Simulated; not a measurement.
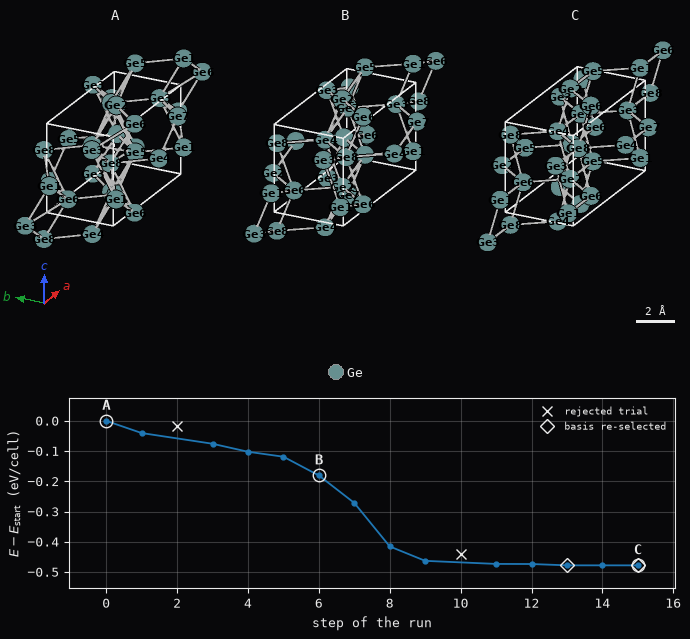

Frames of a relaxation of solid Ge (a generated structure, set up in Pbcn), marked on the history of the run. Style: ball-and-stick. Shown: the cell of the calculation, from a free direction.

Level of theory: DFT PBE, scalar-relativistic, plane waves, PAW.

Input file:
```yaml
crystal:
  lattice:
    - [7.9773640665, 0.0, 0.0]
    - [0.0, 4.0129852592, 0.0]
    - [0.0, 0.0, 5.187323118]
  atoms:
    - { symbol: Ge, position: [0.8616329742, 0.8194887481, 0.4055566664] }
    - { symbol: Ge, position: [0.3616329742, 0.3194887481, 0.0944433336] }
    - { symbol: Ge, position: [0.8616329742, 0.1805112519, 0.9055566664] }
    - { symbol: Ge, position: [0.3616329742, 0.6805112519, 0.5944433336] }
    - { symbol: Ge, position: [0.6383670258, 0.3194887481, 0.4055566664] }
    - { symbol: Ge, position: [0.1383670258, 0.8194887481, 0.0944433336] }
    - { symbol: Ge, position: [0.6383670258, 0.6805112519, 0.9055566664] }
    - { symbol: Ge, position: [0.1383670258, 0.1805112519, 0.5944433336] }
basis:
  ecutwfc: 420
kpoints:
  mp_grid: { grid: [6, 10, 8] }
hamiltonian:
  xc: pbe
scf:
  occupations: { method: gaussian, width: 0.1 }
output:
  forces: true
  stress: true
  eigenvalues: true
relax:
  adjacent_minimum: "off"
  f_tol: 0.01
  max_steps: 80
  cell: { stress_tol: 0.05 }
```

Launched with:
```bash
dft run input.yaml --threads 1 --pin off --max-ram 2560MiB --backend cpu --events-out ev --progress --plain --runs-dir out
```

What happens along the run?

After 11 accepted moves (15 points after the start) the energy has fallen by 0.478 eV per cell of the calculation. Largest force component: 0.095 eV/Å at the start, 0.00076 eV/Å at the end. Pressure: 0.29 GPa at the start and 0.01 GPa at the end. The line search rejected the trial steps at points 2, 10 of the run, counted from 0. The SCF was repeated twice at an unchanged geometry on a basis and grid sized afresh for the cell, which shifted the energy by 4.4 meV per cell of the calculation at most. The largest moves relative to the cell, 0.91 Å, are those of 8 atoms (Ge1, Ge2, Ge3, Ge4 and others). Ge6 goes roughly along [0 1 2]. The drawn cell changes as follows: a 7.977 → 8.486 Å (+6.4 %), b 4.013 → 4.090 Å (+1.9 %), c 5.187 → 5.261 Å (+1.4 %); the volume changes by +10.0 %. Some distances before and after: Ge1–Ge8 2.816 → 3.830 Å, Ge1–Ge3 2.971 → 2.737 Å, Ge1–Ge5 2.683 → 2.574 Å, Ge1–Ge6 2.735 → 2.679 Å. Among the angles between lasting bonds that change: Ge4–Ge2–Ge5 59.0° → 90.0°, Ge4–Ge2–Ge5 121.0° → 90.0°, Ge4–Ge2–Ge4 121.6° → 147.9°. The space group (tolerance 0.01 Å) goes from Pbcn (No. 60) to Cmcm (No. 63). Cost: 27 min on 1 thread of Arm Neoverse V1, on a shared host, peak memory 1.1 GiB. Energy changes below include the shifts from bases selected anew. From step 0 to 6: Ge atoms move most (0.47 Å), volume +9.6 %, energy −0.181 eV per cell of the calculation. From step 6 to 15: Ge atoms move most (0.46 Å), volume +0.3 %, energy −0.297 eV per cell of the calculation.

```
step  E − E(0), meV/atom  largest force component, eV/Å  pressure, GPa  volume, Å³/atom                      note
   0                0.00                         0.0950           0.29           20.758                          
   1               -5.04                         0.0575           0.19           20.960                          
   2               -2.12                         0.1403           0.97           21.777                  rejected
   3               -9.47                         0.0238          -0.39           21.637                          
   4              -12.78                         0.0356           0.08           21.780                          
   5              -14.83                         0.0840          -0.03           22.367                          
   6              -22.59                         0.1323          -0.40           22.756                          
   7              -33.95                         0.1924          -0.82           23.248                          
   8              -51.94                         0.0400          -1.27           23.186                          
   9              -57.90                         0.0313           0.25           22.677                          
  10              -54.91                         0.2265           0.34           22.528                  rejected
  11              -59.17                         0.0054           0.06           22.771                          
  12              -59.21                         0.0016          -0.02           22.821                          
  13              -59.76                         0.0015           0.02           22.821  same geometry, new basis
  14              -59.76                         0.0007           0.01           22.824                          
  15              -59.76                         0.0008           0.01           22.824  same geometry, new basis
```
